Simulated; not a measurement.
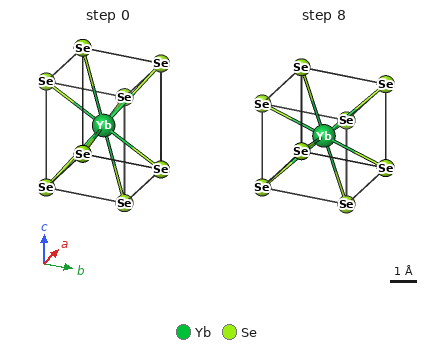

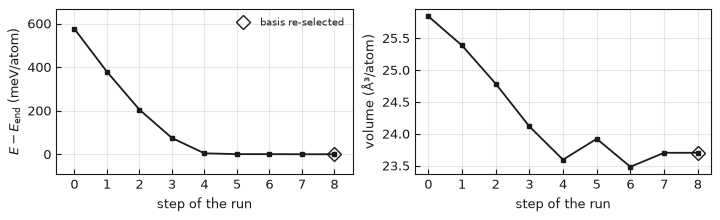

First and last geometry of a relaxation of a crystal of YbSe (a generated structure, set up in P4/mmm), with the history of the run. Style: ball-and-stick. Shown: the cell of the calculation, from a free direction.

The calculation used DFT PBE, scalar-relativistic, plane waves, PAW. (plane-wave cutoff 420 eV; k-point mesh 16 × 16 × 12; occupations gaussian; smearing width 0.1 eV; no spin polarisation; cell and atoms relaxed; force threshold 0.01 eV/Å; at most 80 steps)

Q: Did the run converge, and what did it change?

A: It converged. No atom moves by more than 0.005 Å relative to the cell. The volume changes by −8.3 %, with a = b 3.363 → 3.619 Å (+7.6 %), c 4.571 → 3.620 Å (−20.8 %). Among the contacts that change: Yb–Yb 3.363 → 3.619 Å, Se–Yb 3.298 → 3.134 Å. The space group (tolerance 0.01 Å) goes from P4/mmm (No. 123) to Pm-3m (No. 221). Over 7 accepted moves (8 points after the start) the energy falls by 576 meV per atom. All forces vanish by symmetry, so only the cell relaxes. Pressure: −2.54 GPa at the start and −0.01 GPa at the end. At 1 point the geometry stayed and the basis and grid were re-selected for the new cell (energy shift of 0.1 meV per atom at most each time).

Limits of the set-up: 4f states are treated without a Hubbard U.

The PBE cell relaxation behind this (2 atoms in its input) took 2.5 min on one thread of Intel Xeon 6975P-C (Granite Rapids), with a peak memory of 0.67 GiB. The command was `dft run input.yaml --threads 1 --pin off --max-ram 2048MiB --backend cpu --events-out ev --progress --plain --runs-dir out`. The host was shared, and the program was a development build.
